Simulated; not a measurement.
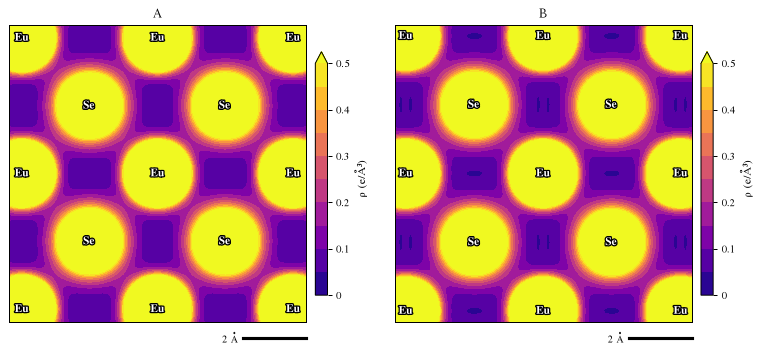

EuSe. The valence pseudo-density of two cells that differ in size, on the (011) plane of each (indices in the axes of the calculation cell), at one length scale and on one colour scale; one has 28.5 and the other 29.6 Å³ an atom.

Computed with DFT PBE, scalar-relativistic, plane waves, PAW.

The density is the valence pseudo-density of a PAW calculation; it isn't the true density close to the nuclei.

Which is the denser cell? Describe the effect of the change.

Answer. Panel A is the smaller cell, by 4 % in volume. From the larger cell to the smaller, the shortest Eu–Se contact goes from 3.09 to 3.05 Å, and the density at its midpoint from 0.18 to 0.19 e/Å³; the pressure goes from −1.5 to 0.0 GPa.

Timing: of two timed runs behind this (inputs of 2 atoms), the shorter took 6.2 s of wall time and the longer 15 s, on 2 threads of Arm Neoverse V2. Among them: PBE single point, 6.2 s. The hosts were shared, and the program was a development build.
